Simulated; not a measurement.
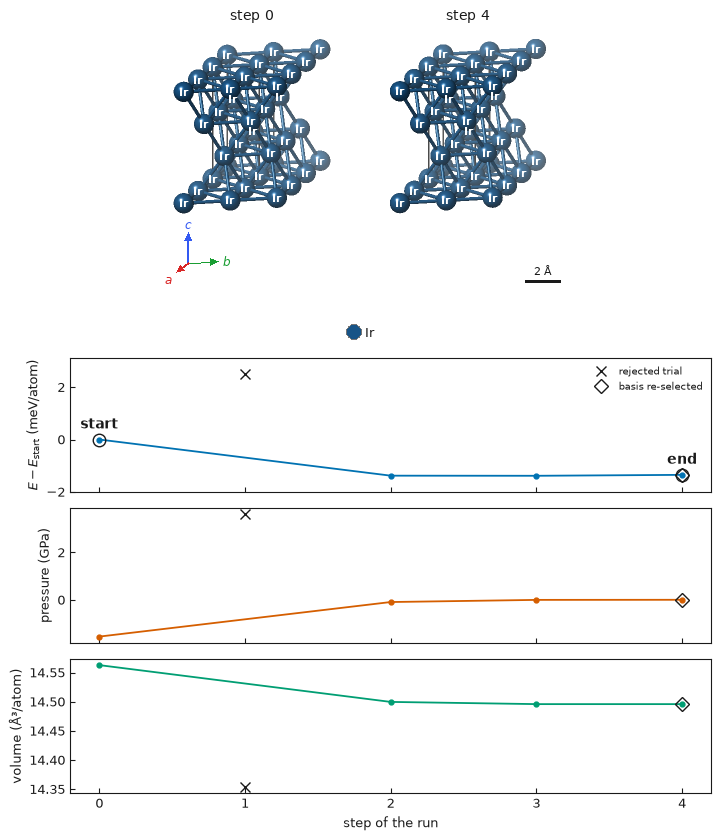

First and last geometry of a relaxation of a crystal of Ir (a generated structure, set up in R-3m), with the history of the run. Style: ball-and-stick. Shown: the cell of the calculation, repeated 3 × 2 × 1 with one cell outlined, slightly off an axis.

Case: stacking ABC.

Method: DFT PBE, scalar-relativistic, plane waves, PAW. (plane-wave cutoff 420 eV; k-point mesh 18 × 18 × 7; occupations gaussian; smearing width 0.1 eV; no spin polarisation; cell and atoms relaxed; force threshold 0.01 eV/Å; at most 45 steps)

Q: Did the run converge, and what did it change?

A: It converged. After 2 accepted moves (4 points after the start) the energy has fallen by 1.3 meV per atom. All forces vanish by symmetry, so only the cell relaxes. The pressure goes from −1.55 to 0.00 GPa. The line search rejected the trial step at point 1 of the run, counted from 0. The SCF was repeated once at an unchanged geometry on a basis and grid sized afresh for the cell, which shifted the energy by less than 0.05 meV per atom at most. No atom moves by more than 0.005 Å relative to the cell. Cell: a = b 2.748 → 2.736 Å (−0.4 %), c 6.680 → 6.706 Å (+0.4 %). Volume −0.5 %. Near-neighbour distances that change, for instance: Ir–Ir 2.748 → 2.736 Å. The space group (tolerance 0.01 Å) goes from R-3m (No. 166) to Fm-3m (No. 225).

Timing: a run of the PBE cell relaxation behind this (3 atoms in its input) took 45 s on one thread of Intel Xeon Platinum 8488C (Sapphire Rapids), with a peak memory of 0.55 GiB. Command: `dft run input.yaml --threads 1 --pin off --max-ram 2560MiB --backend cpu --events-out ev --progress --plain --runs-dir out`. The host was shared, so the time is rough. The program was a development build.
